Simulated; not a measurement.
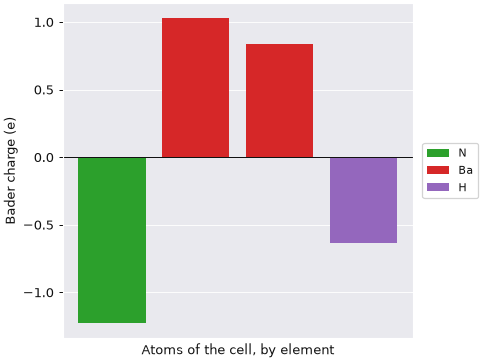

Bader charges of the atoms (positive: electrons lost).

System: Ba₂HN (slab), 4 atoms in the cell.

```cif
data_structure
_symmetry_space_group_name_H-M 'P 1'
_symmetry_Int_Tables_number 1
_cell_length_a 4.1033
_cell_length_b 7.3552
_cell_length_c 14.9088
_cell_angle_alpha 90.000
_cell_angle_beta 90.000
_cell_angle_gamma 89.737
_cell_volume 449.95
loop_
_atom_site_label
_atom_site_type_symbol
_atom_site_fract_x
_atom_site_fract_y
_atom_site_fract_z
_atom_site_occupancy
N1 N 0.36751 0.42396 0.06653 1
Ba1 Ba 0.92708 0.60428 0.15163 1
Ba2 Ba 0.33128 0.15809 0.18953 1
H1 H 0.91725 0.93121 0.06018 1
```

Level of theory: DFT with PBE, PAW plane waves, no spin polarisation, 5×3×1 k mesh, Fermi-Dirac smearing of 0.1 eV.

### Which way does charge flow, and how much?

The Bader charges are Ba from +0.84 to +1.03 e, H −0.64 e and N −1.23 e. Summed over the cell, Ba gives up most (1.9 e) and N takes most (1.2 e).

The atoms aren't at rest in this cell (largest force 3.2 eV/Å), so the relaxed material can differ.

Timing: the run behind this (4 atoms in its input) took 31 s of wall time on 2 threads (processor not recorded). Launch command: `dft run input.yaml --threads 2 --pin off --max-ram 2560MiB --backend cpu --events-out ev --progress --plain --runs-dir out`. The program was a development build.
